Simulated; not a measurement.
## Electronic structure of ScAl$_{2}$ in real space

Input file:

```
crystal:
  lattice:
    - [0.0, 2.2372602031, 5.5667275586]
    - [2.2359278176, 0.0, 5.5667275586]
    - [2.2359278176, 2.2372602031, 0.0]
  atoms:
    - { symbol: Sc, position: [0.0, 0.0, 0.0] }
    - { symbol: Al, position: [0.3227814124, 0.3227814124, 0.6772185876] }
    - { symbol: Al, position: [0.6772185876, 0.6772185876, 0.3227814124] }
basis:
  ecutwfc: 420
kpoints:
  mp_grid: { grid: [16, 16, 16] }
  band_path:
    path:
      - [[0.0, 0.0, 0.0], [0.5, 0.0, 0.5], [0.5, 0.04063023, 0.54063023]]
      - [[0.5, 0.95936977, 0.45936977], [0.5, 0.5, 0.0], [0.95991741, 0.5, 0.45991741]]
      - [[0.04008259, 0.5, 0.54008259], [0.0, 0.5, 0.5], [0.24815482, 0.74815482, 0.5]]
      - [[0.75184518, 0.25184518, 0.5], [0.5, 0.0, 0.5]]
    npoints: 14
hamiltonian:
  xc: pbe
scf:
  occupations: { method: gaussian, width: 0.1 }
  n_extra_bands: 7
output:
  forces: true
  stress: true
  eigenvalues: true
  populations: true
  dos: { projected: true, de: 0.02, nscf_kmesh: { grid: [20, 20, 20] } }
  bader: true
  write_density: true
  write_potential: true
  elf: true
  volumetric_format: npy
```

Launched as:

```sh
dft run input.yaml --threads 1 --pin off --max-ram 2560MiB --backend cpu --events-out ev --progress --plain --runs-dir out
```

Below, planes, directions and counts refer to the conventional cell (a = 3.16 Å, b = 3.16 Å, c = 11.13 Å, α = 90.00°, β = 90.00°, γ = 90.03°).

Space group I4/mmm (the run itself found Fmmm); a structure generated by program, which may or may not match a known phase; computed without spin polarisation.

Method: DFT PBE, scalar-relativistic, plane waves, PAW.

In a PAW calculation such maps are meaningful between the atoms, not at the nuclei.

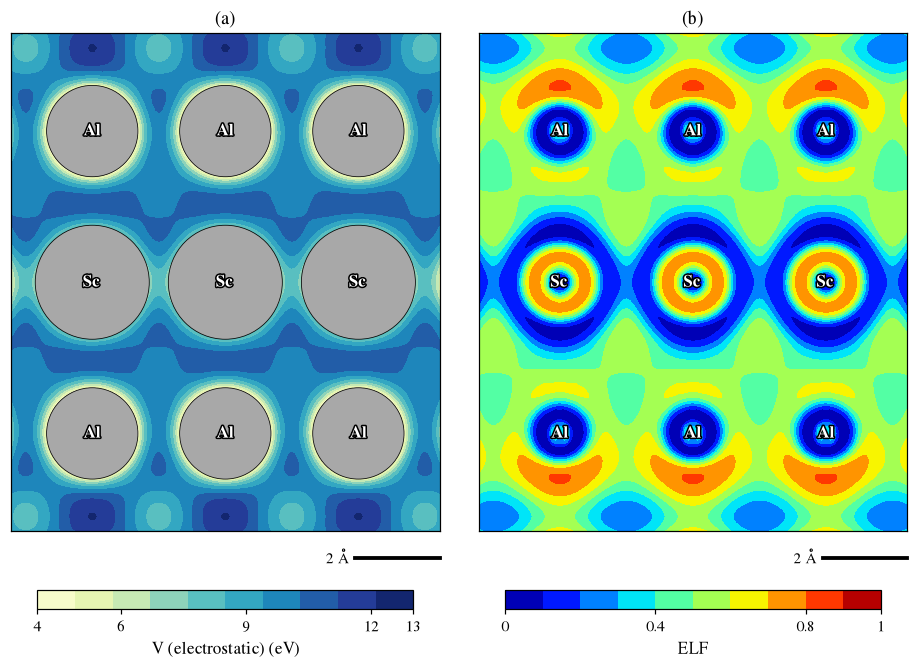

Figure 1. (a) electrostatic potential (local pseudopotential plus Hartree) felt by an electron; (b) ELF on the (010) plane of the conventional cell. Grey discs cover the atomic cores in the potential map.

> Describe what can be read from this map.

- Atoms in the plane: Sc and Al.
- Sc–Sc (3.16 Å): the ELF is about 0.25 at the midpoint; no localised pair shows between them.
- The features right at Sc lie inside the PAW spheres, where the map follows smoothed inner orbitals and isn't to be read closely.
- Outside the cores the potential energy rises away from the atoms and is highest about 2.0 Å from the nearest atoms; its zero is arbitrary.

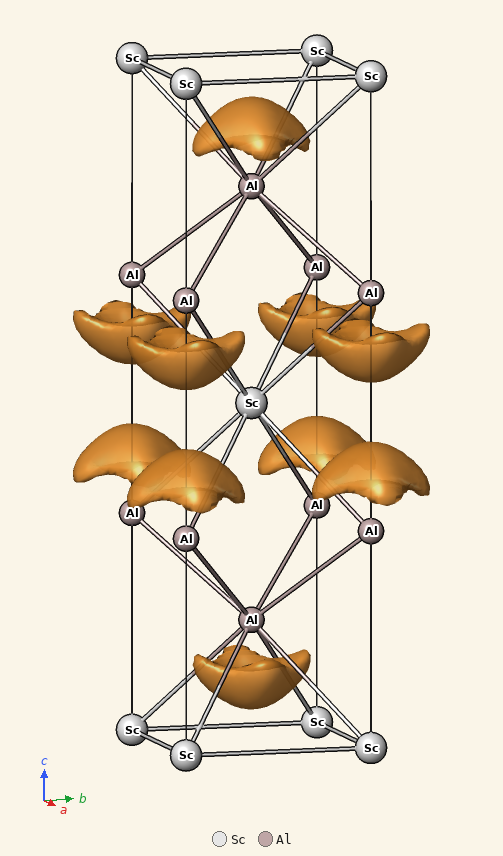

Figure 2. Isosurface of the ELF at 0.7 (orange), seen slightly off an axis. Core shells and regions of very low density are left out. Sticks mark near contacts.

> Describe the localisation domains.

At this value the surface marks out four pockets between the atoms, centred on no nucleus (multi-centre or interstitial), counted in one cell of 6 atoms. Regions shared between cells count once. Profiles from the grid: Al–Al (2.76 Å): the ELF peaks at about 0.65 between the atoms. Sc–Al (2.98 Å): the ELF peaks at about 0.70 in the valence shell of Al, 1.0 Å from its nucleus, and is about 0.35 at the midpoint.

> What Bader charges does the calculation give?

Electrons move from Sc towards Al. Bader charges: Sc +1.09 and Al −0.54 e.

> Metal or insulator at this level of theory?

It is metallic or semimetallic at this level of theory: no gap opens.

Timing: the PBE single point behind this (3 atoms in its input) needed 46 s (wall time) on one thread of Intel Xeon 6975P-C (Granite Rapids), with a peak memory of 0.99 GiB. The host was shared with other jobs. The program was a development build.
